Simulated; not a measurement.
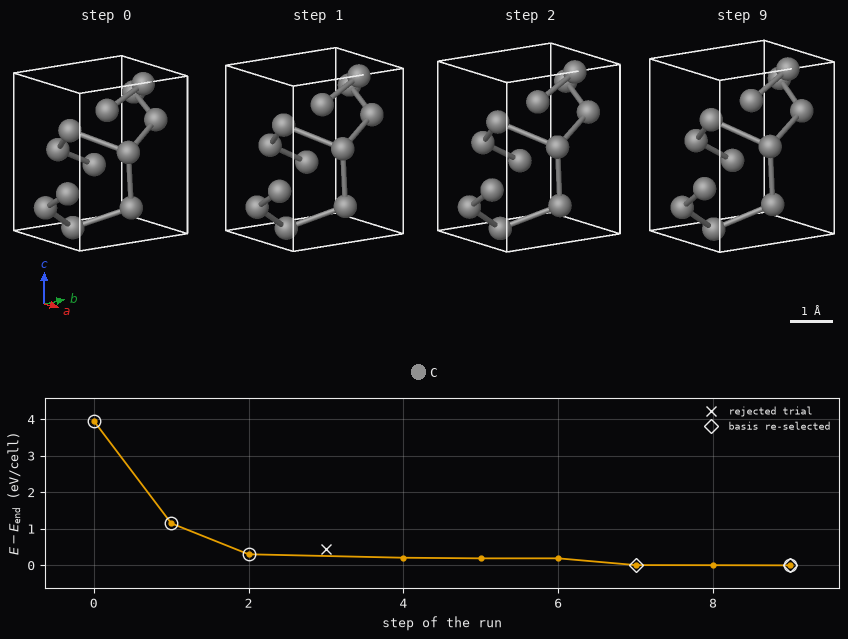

Frames of a relaxation of crystalline C (a generated structure, set up in P6_522) (coarse preliminary run), marked on the history of the run. The picture is a ball-and-stick view of the cell of the calculation, seen slightly off an axis.

The calculation used DFT PBE, scalar-relativistic, plane waves, PAW. Settings: plane-wave cutoff 420 eV; k-point mesh 6 × 6 × 4; occupations gaussian; smearing width 0.1 eV; no spin polarisation; cell and atoms relaxed; force threshold 0.04 eV/Å; at most 70 steps.

> What happens along the run?

After 6 accepted moves (9 points after the start) the energy has fallen by 3.957 eV per cell of the calculation. Largest force component: 1.3 eV/Å at the start, 0.0068 eV/Å at the end. Pressure: 97.24 GPa at the start and 0.19 GPa at the end. The line search rejected the trial step at point 3 of the run, counted from 0. The SCF was repeated twice at an unchanged geometry on a basis and grid sized afresh for the cell, which shifted the energy by 0.185 eV per cell of the calculation at most. The largest moves relative to the cell, 0.071 Å, are those of C atoms. Cell: a = b 4.191 → 4.450 Å (+6.2 %), c 3.797 → 4.141 Å (+9.1 %). Volume +22.9 %. Among the contacts that change: C–C 1.549 → 1.679 Å, C–C 1.497 → 1.549 Å, C–C 1.486 → 1.518 Å. Among the angles between lasting bonds that change: C–C–C 108.4° → 112.5°, C–C–C 95.2° → 98.4°, C–C–C 81.6° → 79.4°. The space group stays P6_522 (No. 179). Cost: 41 s on 1 thread of Arm Neoverse V2, on a shared host, peak memory 0.3 GiB. Energy changes below include the shifts from bases selected anew. From step 0 to 1: C atoms move most (0.03 Å), volume +9.4 %, energy −2.806 eV per cell of the calculation. From step 1 to 2: C atoms move most (0.02 Å), volume +8.1 %, energy −0.848 eV per cell of the calculation. From step 2 to 9: C atoms move most (0.02 Å), volume +3.9 %, energy −0.303 eV per cell of the calculation.

```csv
step,"E − E(0), meV/atom","largest force component, eV/Å","pressure, GPa","volume, Å³/atom",note
0,0.00,1.2636,97.24,4.814,
1,-233.81,0.6037,42.38,5.268,
2,-304.50,0.4590,8.05,5.694,
3,-291.45,0.9804,7.95,5.856,rejected
4,-312.39,0.1472,3.68,5.785,
5,-313.80,0.0035,0.40,5.856,
6,-313.78,0.0013,0.01,5.863,
7,-329.19,0.0117,3.21,5.863,"same geometry, new basis"
8,-329.41,0.0070,0.16,5.916,
9,-329.78,0.0068,0.19,5.916,"same geometry, new basis"
```
